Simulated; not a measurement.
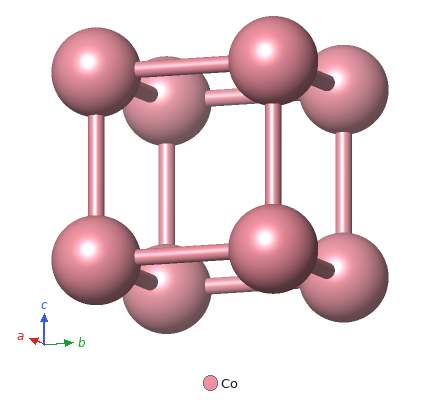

Co (Pm-3m, No. 221): the input geometry of a calculation; the starting structure was generated, so it need not be a known form of this composition.

```
CELL_PARAMETERS angstrom
2.31716 0.00000 0.00000
0.00000 2.31716 0.00000
0.00000 0.00000 2.31716
ATOMIC_POSITIONS crystal
Co 0.00000 0.00000 0.00000
```

Q: What will a map of the projected electrostatic potential along [001] show? Computed as the sum of neutral-atom potentials (tabulated electron scattering factors, B = 0.5 Å²) projected along the beam and smoothed by 0.25 Å; brighter is more positive.

A: The columns repeat on a square net with a repeat of 2.32 Å (plane group p4mm). All columns are alike (Co). The shortest distance between visible columns is 2.32 Å in projection. Along the beam the structure repeats every 2.32 Å (by the cell; the image doesn't show it).

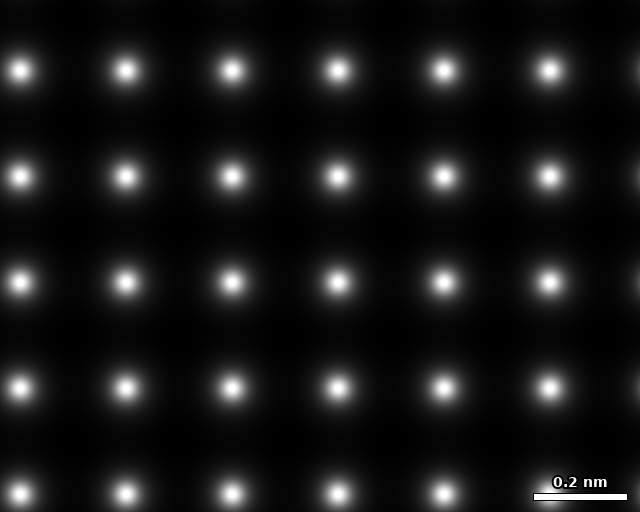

The simulated image.

Q: What mean inner potential do neutral atoms give for this crystal?

A: About 26 V (the sum of the forward scattering factors over the cell volume; bonding usually lowers the true value).

The run behind this (2 atoms in its input) took 51 s of wall time on 2 threads (processor not recorded). The program was a development build.
